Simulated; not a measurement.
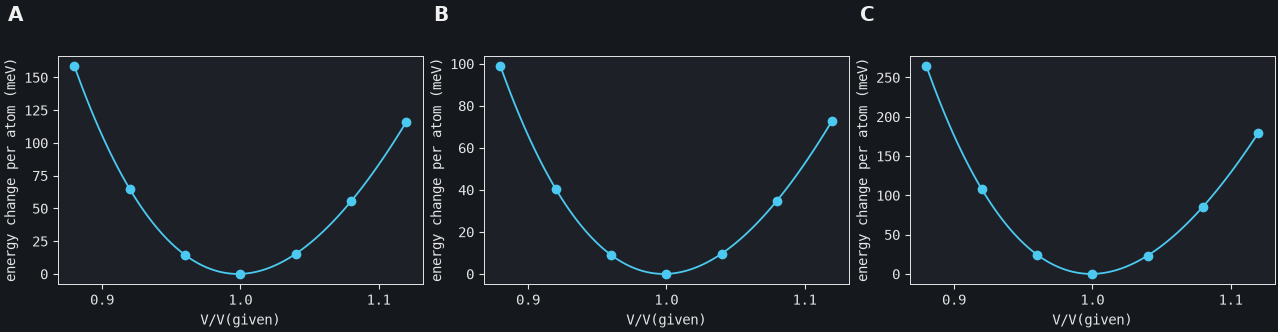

Each panel shows the energy change per atom against V/V(given) for one of these solids: Nb, Fm-3m (No. 225), 19.1 Å³/atom; Ti, P6_3/mmc (No. 194), 18.0 Å³/atom; W, Im-3m (No. 229), 16.3 Å³/atom.

Computed with an electronic-structure code: plane-wave DFT, scalar-relativistic PAW made under PBE with cores redone for the functional, no dispersion; the given relaxed cell is scaled uniformly, energy at zero smearing counts from the unscaled cell, pressure at the given Fermi-Dirac smearing is positive in compression. Level: RPBE, no spin polarisation.

Match the panels to the solids.

Answer. A is Nb (energy change per atom from 0 meV to 159 meV, V0 19.09 Å³/atom, B0 156 GPa); B is Ti (energy change per atom from 0.00 meV to 98.88 meV, V0 17.98 Å³/atom, B0 104 GPa); C is W (energy change per atom from 0 meV to 264 meV, V0 16.33 Å³/atom, B0 293 GPa).

Time and hardware: 21 timed runs behind this (RPBE equation of state) needed 0.58 to 7.2 s of wall time each (median 2.2 s), on 2 to 4 threads (processor not recorded). The program was a development build.
